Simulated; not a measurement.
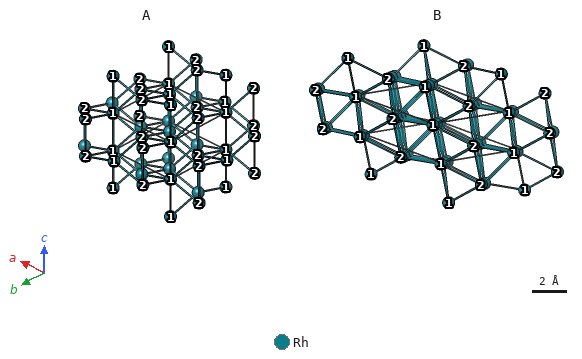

Two geometries of solid Rh (a generated structure, set up in I4_1/amd), drawn at one scale. One is the start of a relaxation, the other its converged end. Style: ball-and-stick. Shown: the conventional cell (2 times the calculation's cell), from a free direction. Lengths and directions refer to the drawn axes.

Method: DFT, PBE, plane waves (420 eV) with PAW, scalar-relativistic. Settings: plane-wave cutoff 420 eV; k-point mesh 14 × 14 × 9; occupations fermi dirac; smearing width 0.05 eV; collinear spin; cell and atoms relaxed; force threshold 0.01 eV/Å; at most 60 steps.

Which one is relaxed?

Structure B is the relaxed one. Phase: beta-Sn type. Over 33 accepted moves (39 points after the start) the energy falls by 587 meV per atom. The largest force component goes from 0.00048 to 0.00015 eV/Å. The pressure goes from 18.90 to 0.02 GPa. The line search rejected the trial steps at points 20, 30 of the run, counted from 0. The SCF was repeated 4 times at an unchanged geometry on a basis and grid sized afresh for the cell, which shifted the energy by 45.0 meV per atom at most. The largest moves relative to the cell, 0.20 Å, are those of Rh1 and Rh2. Rh1 goes along [−1 1 0]. The volume changes by −2.3 %, with a = b 4.729 → 5.166 Å (+9.2 %), c 2.582 → 2.724 Å (+5.5 %), α 90.0° → 74.7°, β 90.0° → 74.7°, γ 90.0° → 54.3°. Some distances before and after: Rh1–Rh1 3.585 → 2.724 Å, Rh1–Rh2 3.057 → 2.700 Å, Rh1–Rh2 (another image) 2.451 → 2.700 Å, Rh1–Rh1 (another image) 2.582 → 2.724 Å. New near contacts form: Rh1–Rh1 (3.58 → 2.72 Å), Rh2–Rh2 (3.58 → 2.72 Å). Among the angles between lasting bonds that change: Rh2–Rh1–Rh2 94.0° → 146.1°, Rh2–Rh1–Rh2 94.0° → 60.6°, Rh1–Rh1–Rh2 105.3° → 90.0°. The space group (tolerance 0.01 Å) goes from I4_1/amd (No. 141) to P6_3/mmc (No. 194). The program noted that the starting moments weren't kept.

A run of the PBE relaxation behind this (2 atoms in its input) took 10 min of wall time on 2 threads of Arm Neoverse V2, with a peak memory of 0.7 GiB. Launch command: `dft run input.yaml --threads 2 --pin off --max-ram 6144MiB --backend cpu --events-out ev --progress --plain --runs-dir out`. The host was shared, and the program was a development build.
